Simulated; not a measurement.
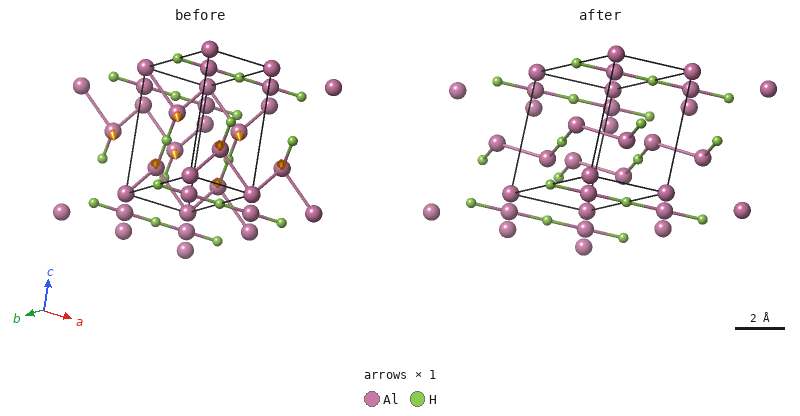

The structure of solid Al2H (a generated structure, set up in P-1) (coarse preliminary run) before (left) and after (right) a relaxation, at one scale. The orange arrows give the displacements (the part carried along by the change of the cell is left out), at their true length.

A ball-and-stick model of the cell of the calculation, repeated 2 × 2 × 1 with one cell outlined, seen from a free direction.

Method: DFT PBE, scalar-relativistic, plane waves, PAW. (plane-wave cutoff 420 eV; k-point mesh 6 × 4 × 4; occupations gaussian; smearing width 0.1 eV; no spin polarisation; cell and atoms relaxed; force threshold 0.04 eV/Å; at most 70 steps)

### Describe what moved and what it gained.

After 10 accepted moves (12 points after the start) the energy has fallen by 5.786 eV per cell of the calculation. Largest force component: 6.3 eV/Å at the start, 0.0067 eV/Å at the end. Pressure: 44.72 GPa at the start and −0.10 GPa at the end. The SCF was repeated twice at an unchanged geometry on a basis and grid sized afresh for the cell, which shifted the energy by 44.3 meV per cell of the calculation at most. The largest moves relative to the cell, 0.66 Å, are those of Al atoms. H stays in place. The drawn cell changes as follows: a 2.863 → 3.398 Å (+18.7 %), b 5.047 → 5.589 Å (+10.7 %), c 5.249 → 5.106 Å (−2.7 %), α 107.3° → 108.9°, β 99.5° → 92.4°, γ 95.9° → 103.5°; the volume changes by +25.5 %. Among the contacts that change: Al–Al 2.042 → 2.767 Å, Al–Al 3.368 → 2.645 Å, Al–Al 2.265 → 2.774 Å, Al–H 1.432 → 1.699 Å. Near contacts open: Al–Al (2.04 → 2.77 Å). The space group stays P-1 (No. 2).

Run time: the PBE cell relaxation behind this (6 atoms in its input) took 38 s of wall time on one thread of Arm Neoverse V2, with a peak memory of 0.35 GiB. Command: `dft run input.yaml --threads 1 --pin off --max-ram 2560MiB --backend cpu --events-out ev --progress --plain --runs-dir out`. The host was shared, so the time is rough. The program was a development build.
